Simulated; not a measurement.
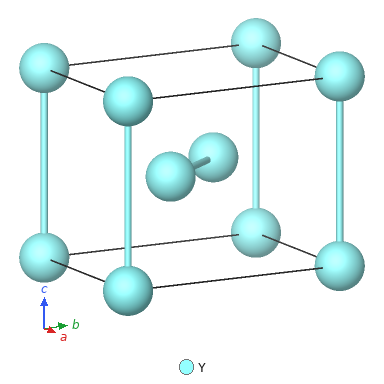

System: Y, space group P6/mmm (No. 191). The picture shows the conventional cell.

Structure:
```xyz
3
Lattice="5.6410 0.0000 0.0000 -2.8205 4.8852 0.0000 0.0000 0.0000 3.5327" Properties=species:S:1:pos:R:3 pbc="T T T"
Y    -2.8205    4.8852    0.0000
Y     0.0000    3.2568    1.7664
Y     2.8205    1.6284    1.7664
```

Method: plane-wave DFT, scalar-relativistic PAW made under PBE with cores redone for the functional, no dispersion; the given relaxed cell is scaled uniformly, energy at zero smearing counts from the unscaled cell, pressure at the given Fermi-Dirac smearing is positive in compression. Level: PBE, spin-polarised. The state reached is without moments.

wave cutoff 420 eV; smearing width 0.05 eV; k mesh 7×7×10.

V(given) is 32.45 Å³/atom.

Predict the energy change per atom and pressure against V/V(given). The V/V(given) takes the values 0.88, 0.92, 0.96, 1.00, 1.04, 1.08, 1.12.

A third-order Birch–Murnaghan fit gives V0 = 32.42 Å³/atom, B0 = 39.6 GPa and B′ = 3.2. The energy change per atom is 67.75 meV at V/V(given) 0.88 and 49.91 meV at 1.12; the lowest computed point is at V/V(given) 1.00 (0.00 meV), and no other minimum shows. The pressure falls from 6.16 GPa at V/V(given) 0.88 to −3.72 GPa at 1.12, and changes sign near 1.00.

```csv
V/V(given),energy change per atom (meV),pressure (GPa)
0.88,67.75,6.16
0.92,28.10,3.76
0.96,6.43,1.73
1.00,0.00,0.01
1.04,6.39,-1.44
1.08,23.59,-2.68
1.12,49.91,-3.72
```

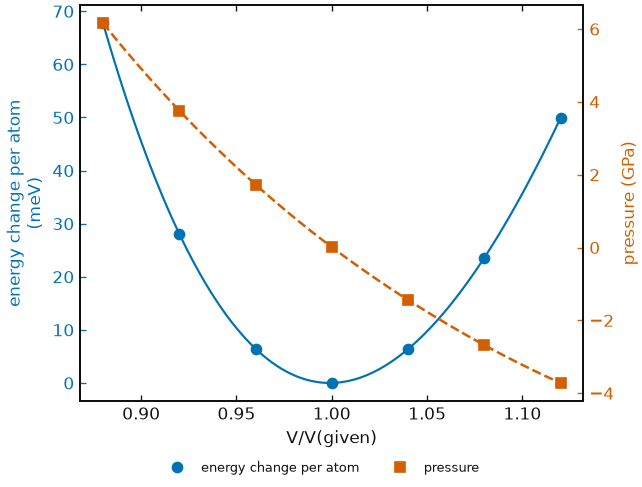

Keep in mind: search for a lower magnetic state is off.

Run times: 7 timed runs behind this (PBE equation of state; inputs of 3 atoms) needed 10 to 15 s of wall time each (median 13 s), on 2 threads of Arm Neoverse V1. Launch command: `dft run input.yaml --threads 2 --pin off --max-ram 6144MiB --backend cpu --events-out ev --progress --plain --runs-dir out`. The hosts were shared, and the program was a development build.
